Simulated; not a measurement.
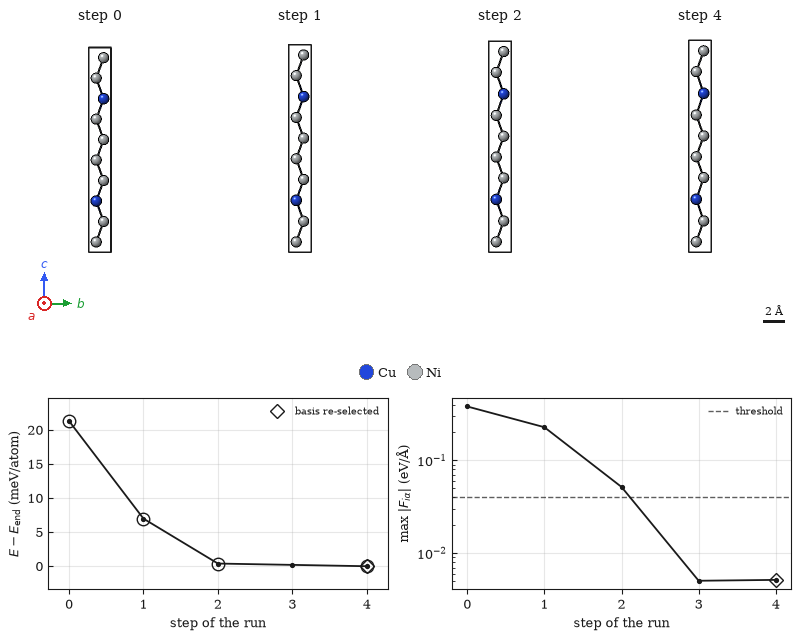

Frames of a relaxation of a crystal of CuNi4 (a generated structure, set up in P6_3/mmc) (coarse preliminary run), marked on the history of the run. A ball-and-stick model of the cell of the calculation, seen along the a axis.

Theory: DFT PBE, scalar-relativistic, plane waves, PAW.

Input
```yaml
crystal:
  lattice:
    - [2.47893922, 0.0, 0.0]
    - [-1.23946961, 2.14682434, 0.0]
    - [0.0, 0.0, 19.90567636]
  atoms:
    - { symbol: Cu, position: [0.33333333, 0.66666667, 0.75] }
    - { symbol: Cu, position: [0.66666667, 0.33333333, 0.25] }
    - { symbol: Ni, position: [0.33333333, 0.66666667, 0.95], spin: 2.0 }
    - { symbol: Ni, position: [0.33333333, 0.66666667, 0.15], spin: 2.0 }
    - { symbol: Ni, position: [0.33333333, 0.66666667, 0.35], spin: 2.0 }
    - { symbol: Ni, position: [0.33333333, 0.66666667, 0.55], spin: 2.0 }
    - { symbol: Ni, position: [0.66666667, 0.33333333, 0.05], spin: 2.0 }
    - { symbol: Ni, position: [0.66666667, 0.33333333, 0.45], spin: 2.0 }
    - { symbol: Ni, position: [0.66666667, 0.33333333, 0.65], spin: 2.0 }
    - { symbol: Ni, position: [0.66666667, 0.33333333, 0.85], spin: 2.0 }
basis:
  ecutwfc: 420
kpoints:
  mp_grid: { grid: [6, 6, 1] }
hamiltonian:
  xc: pbe
scf:
  occupations: { method: gaussian, width: 0.1 }
  lower_state_search: "off"
output:
  forces: true
  stress: true
  eigenvalues: true
  populations: true
magnetization:
  spin_polarized: true
relax:
  adjacent_minimum: "off"
  f_tol: 0.04
  max_steps: 70
  cell: { stress_tol: 0.4 }
```

Run as
```bash
dft run input.yaml --threads 1 --pin off --max-ram 2560MiB --backend cpu --events-out ev --progress --plain --runs-dir out
```

Q: What happens along the run?

A: The energy falls by 21.3 meV per atom in 3 accepted moves (4 points after the start). The largest force component goes from 0.38 to 0.0052 eV/Å. The pressure goes from 9.40 to −0.08 GPa. The SCF was repeated once at an unchanged geometry on a basis and grid sized afresh for the cell, which shifted the energy by 0.2 meV per atom at most. The largest moves relative to the cell, 0.046 Å, are those of Ni4, Ni5, Ni9 and Ni10. Ni9 goes along −c. Cu stays in place. The drawn cell changes as follows: a = b 2.479 → 2.493 Å (+0.6 %), c 19.906 → 20.595 Å (+3.5 %); the volume changes by +4.7 %. Among the contacts that change: Cu1–Ni10 2.452 → 2.550 Å, Ni3–Ni10 2.452 → 2.487 Å, Ni10–Ni10 2.479 → 2.493 Å, Cu1–Cu1 2.479 → 2.493 Å. The space group stays P6_3/mmc (No. 194). The run took 100 s on 1 thread of Arm Neoverse V1, with other jobs on the host, peak memory 0.55 GiB. Energy changes below include the shifts from bases selected anew. From step 0 to 1: Ni atoms move most (0.02 Å), volume +2.1 %, energy −14.3 meV per atom. From step 1 to 2: Ni atoms move most (0.02 Å), volume +2.2 %, energy −6.6 meV per atom. From step 2 to 4: volume +0.3 %, energy −0.4 meV per atom.

```tsv
step	E − E(0), meV/atom	largest force component, eV/Å	pressure, GPa	volume, Å³/atom	note
0	0.00	0.3813	9.40	10.593	
1	-14.33	0.2279	4.67	10.820	
2	-20.93	0.0517	0.38	11.059	
3	-21.12	0.0050	-0.07	11.089	
4	-21.32	0.0052	-0.08	11.089	same geometry, new basis
```

Limits of the set-up: the k-point mesh may be coarse for a cell with partly filled bands.
